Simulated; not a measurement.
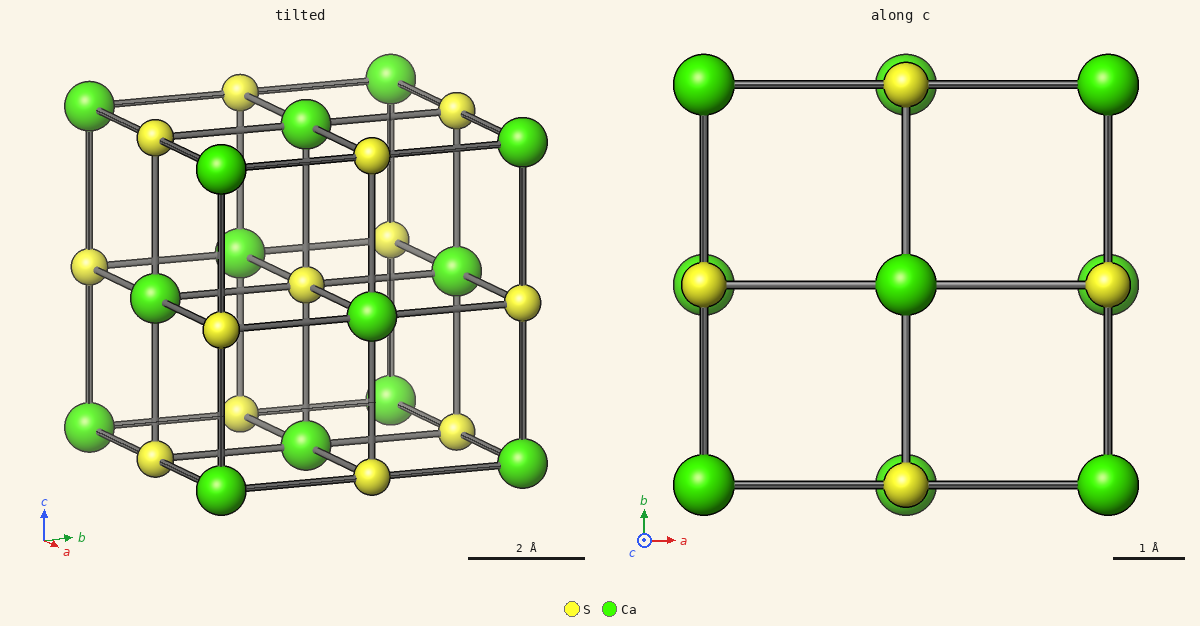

Structure drawing (ball-and-stick), viewed slightly off an axis and along the c axis. The parallelepiped is the drawn cell (a repeat of the simulation cell).

CaS, a = 5.753 Å, b = 5.696 Å, c = 5.696 Å, α = 90.00°, β = 90.00°, γ = 90.00°. Strictly the space group is I4/mmm (No. 139, within 0.01 Å). It is a distorted form of a face-centred cubic structure, space group Fm-3m (No. 225) within 0.25 Å: rock salt (NaCl type). The structure comes from a structure type filled with these elements by a generator (whether the compound takes this form wasn't checked). The cell was then strained or its atoms displaced on purpose. The program was used for an electronic-structure calculation on it.

This one geometry was computed with an electronic-structure code (DFT, plane waves, PAW) at three levels of theory: PBE, HSE06 and r2SCAN. It was relaxed with r2SCAN and then strained.

Question: How does the band gap change with the level of theory?

Answer: PBE: a gap of 2.38 eV, indirect; r2SCAN: a gap of 2.82 eV, indirect; HSE06: a gap of 3.43 eV, indirect.

Question: Collect the results in a table.

Answer:
| level | cutoff (eV) | k-mesh of the run's cell | gap (eV) | pressure (GPa) |
| --- | --- | --- | --- | --- |
| PBE | 420 | 8×8×8 | 2.38 | -0.1 |
| HSE06 | 420 | 6×6×6 | 3.43 | -0.5 |
| r2SCAN | 500 | 8×8×8 | 2.82 | -0.6 |

Gaps are taken on the k-mesh, the band path or extra points of each run.

Wall-clock times with 2 atoms in the input: PBE single point, 0.53 s; r2SCAN single point, 0.98 s; HSE06 single point, 14 s. They ran on 4 threads of Intel Xeon 6975P-C (Granite Rapids). Launch command: `dft run input.yaml --threads 4 --pin off --max-ram 4608MiB --backend cpu --events-out ev --progress --plain --runs-dir out`. The times give a sense of scale, and aren't a controlled comparison. The hosts were shared, so the times are rough. The program was a development build.
